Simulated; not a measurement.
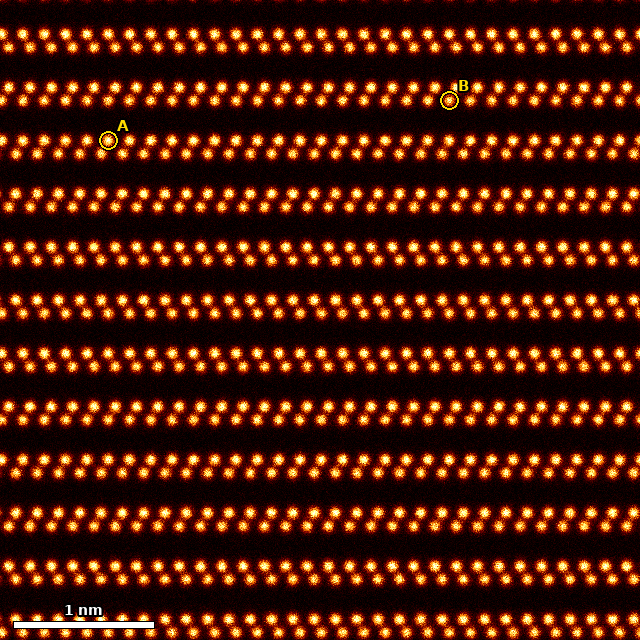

Z-contrast image of CdTe (P6_3mc, No. 186) along [310]. The image is simulated as a sum over atoms of Z^1.8, blurred by a 0.64 Å probe (no channelling). The probe carries 15 % of its weight in a tail 2.5 times as wide. Shot noise was added. Model: coordinates from a relaxation with DFT PBE, scalar-relativistic, plane waves, PAW; the starting structure was generated, so it need not be a known form of this composition.

```xyz
12
Lattice="4.6793 0.0000 0.0000 -2.3396 4.0524 0.0000 0.0000 0.0000 22.9405" Properties=species:S:1:pos:R:3 pbc="T T T"
Cd    0.0000    0.0000   22.9398
Te    0.0000    0.0000    2.8704
Cd    0.0000    2.7016    3.8259
Te    0.0000    2.7016    6.6907
Cd    2.3396    1.3508    7.6457
Te    2.3396    1.3508   10.5110
Cd    0.0000    0.0000   11.4696
Te    0.0000    0.0000   14.3406
Cd    2.3396    1.3508   15.2962
Te    2.3396    1.3508   18.1610
Cd    0.0000    2.7016   19.1159
Te    0.0000    2.7016   21.9812
```

Q: Which atoms make up the marked columns?

A: Te (1 Te per 12.38 Å along the beam; the brightest kind). B: Cd (1 Cd per 12.38 Å along the beam; about 85 % of the brightest peak). Brightness is counted from the darkest point of the image.

Time and hardware: the PBE cell relaxation behind this (12 atoms in its input) needed 6.2 min on one thread of Arm Neoverse V1, with a peak memory of 0.98 GiB. The command was `dft run input.yaml --threads 1 --pin off --max-ram 2560MiB --backend cpu --events-out ev --progress --plain --runs-dir out`. The host was shared with other jobs. The program was a development build.
